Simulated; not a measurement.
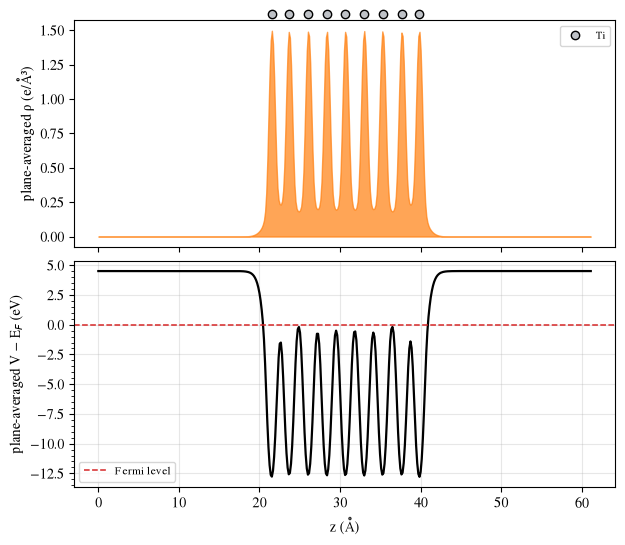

*Ti (slab). Plane average of the electrostatic potential energy of an electron and of the valence pseudo-density across the slab. Circles mark the heights of the atoms.*

Computed without spin polarisation.

Theory: DFT r2SCAN, scalar-relativistic, plane waves, PAW.

The density is the valence pseudo-density of a PAW calculation; it isn't the true density close to the nuclei.

Read off the work function of this surface.

The potential is flat in the vacuum, 4.5 eV above the Fermi level; this is the work function, the same on both faces.

How thick is the slab, and how wide the vacuum?

The outermost nuclei are 18.3 Å apart, in 9 atomic planes; the rest of the cell's height, 43.0 Å, is vacuum.

Timing: the r2SCAN single point behind this (9 atoms in its input) took 30 s on 8 threads of Intel Xeon Platinum 8488C (Sapphire Rapids), with a peak memory of 3.1 GiB. The host was shared, and the program was a development build.
